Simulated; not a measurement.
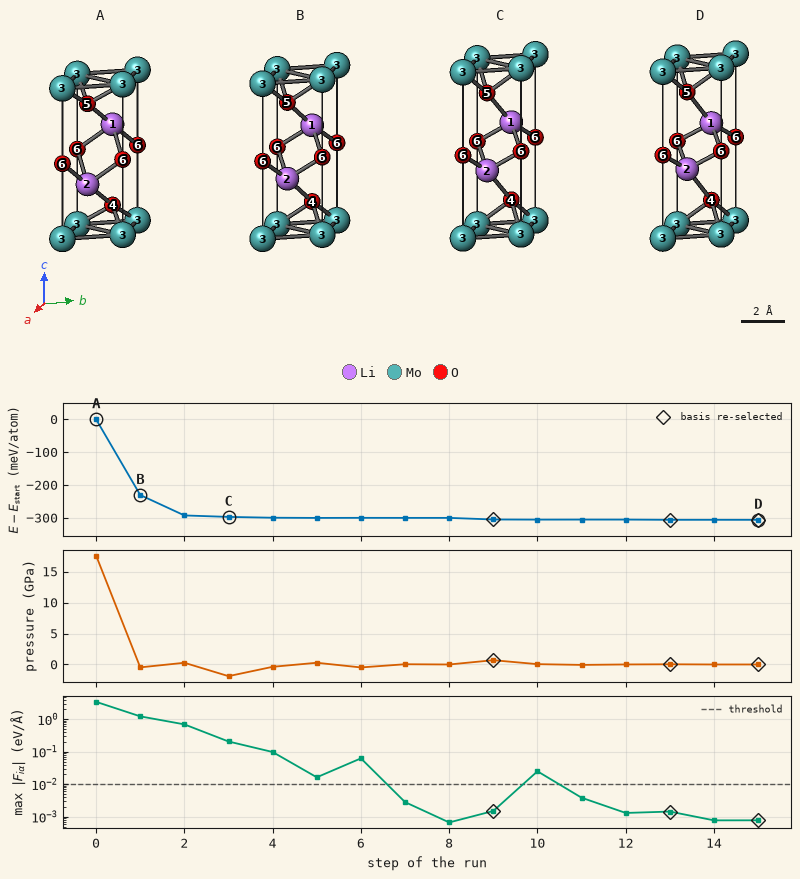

Frames of a relaxation of solid Li$_{2}$MoO$_{3}$ (built on the K2NaCl3-164 type type), marked on the history of the run. A ball-and-stick model of the cell of the calculation, seen slightly off an axis.

All numbers below come from DFT, PBEsol, plane waves, PAW.

The input:
```yaml
crystal:
  lattice:
    - [2.92178559, 0.0, 0.0]
    - [-1.4608928, 2.53034055, 0.0]
    - [0.0, 0.0, 7.22635493]
  atoms:
    - { symbol: Li, position: [0.33333333, 0.66666667, 0.67902339] }
    - { symbol: Li, position: [0.66666667, 0.33333333, 0.32097661] }
    - { symbol: Mo, position: [0.0, 0.0, 0.0] }
    - { symbol: O, position: [0.33333333, 0.66666667, 0.1429916] }
    - { symbol: O, position: [0.66666667, 0.33333333, 0.8570084] }
    - { symbol: O, position: [0.0, 0.0, 0.5] }
kpoints:
  mp_grid: { grid: [9, 9, 4] }
hamiltonian:
  xc: pbesol
scf:
  occupations: { method: fermi_dirac, width: 0.03 }
relax:
  f_tol: 0.01
  cell: {}
  max_steps: 120
output:
  write_density: true
  write_potential: true
  elf: true
  volumetric_format: npy
```

Command:
```bash
dft run input.yaml --threads 2 --pin off --max-ram 2211MiB --backend cpu --events-out ev --progress --plain --runs-dir out
```

### Describe the path.

The largest moves relative to the cell, 0.47 Å, are those of Li1 and Li2. Li1 goes along −c. Largest moves by element: Li 0.47 Å, O 0.12 Å. Mo stays in place. The drawn cell changes as follows: a = b 2.922 → 2.830 Å (−3.2 %), c 7.226 → 8.008 Å (+10.8 %); the volume changes by +3.9 %. Some distances before and after: Li1–Li2 3.089 → 2.523 Å, Li1–O5 2.121 → 2.416 Å, Li1–O6 2.126 → 1.896 Å, Mo3–Mo3 2.922 → 2.830 Å. Among the angles between lasting bonds that change: O5–Li1–O6 179.8° → 163.0°, O5–Li1–O5 87.1° → 71.7°, Li2–O4–Li2 87.1° → 71.7°. The space group stays P-3m1 (No. 164). Over 12 accepted moves (15 points after the start) the energy falls by 306 meV per atom. Largest force component: 3.4 eV/Å at the start, 0.00078 eV/Å at the end. The pressure goes from 17.58 to 0.00 GPa. The SCF was repeated 3 times at an unchanged geometry on a basis and grid sized afresh for the cell, which shifted the energy by 4.9 meV per atom at most. Cost: 36 s on 2 threads of Intel(R) Xeon(R) Processor @ 2.70GHz, on a shared host, peak memory 0.41 GiB. From step 0 to 1: Li atoms move most (0.20 Å), volume +1.2 %, energy −230 meV per atom. From step 1 to 3: Li atoms move most (0.20 Å), volume +1.6 %, energy −66.6 meV per atom. From step 3 to 15: Li atoms move most (0.06 Å), volume +1.1 %, energy −8.9 meV per atom.
